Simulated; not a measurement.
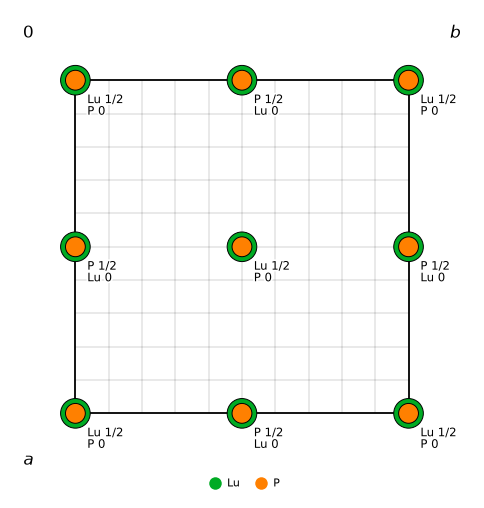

Plan of a unit cell projected along c (a down the page, b across); the numbers are heights as fractions of c, and atoms on the cell's edges are repeated. The grid marks tenths of a and b. Source: the input geometry of an electronic-structure calculation (not necessarily at equilibrium); the starting structure was generated, so it need not be a known form of this composition. Geometry calculated from the standardised cell; symmetry tolerance 0.002 Å.

a = 5.642 Å, b = 5.642 Å, c = 5.642 Å, α = 90.00°, β = 90.00°, γ = 90.00°.

> What does the cell contain?

4 Lu, 4 P: LuP, Z = 4.

> Give the fractional coordinates of all atoms, to two places.

```json
{"atom": "Lu", "x": "0.50", "y": "0.00", "z": "0.00"}
{"atom": "P", "x": "0.00", "y": "0.00", "z": "0.00"}
{"atom": "Lu", "x": "0.50", "y": "0.50", "z": "0.50"}
{"atom": "P", "x": "0.00", "y": "0.50", "z": "0.50"}
{"atom": "Lu", "x": "0.00", "y": "0.00", "z": "0.50"}
{"atom": "P", "x": "0.50", "y": "0.00", "z": "0.50"}
{"atom": "Lu", "x": "0.00", "y": "0.50", "z": "0.00"}
{"atom": "P", "x": "0.50", "y": "0.50", "z": "0.00"}
```

Cost: the PBEsol single point behind this (2 atoms in its input) needed 1.1 s on 4 threads (processor not recorded). The program was a development build.
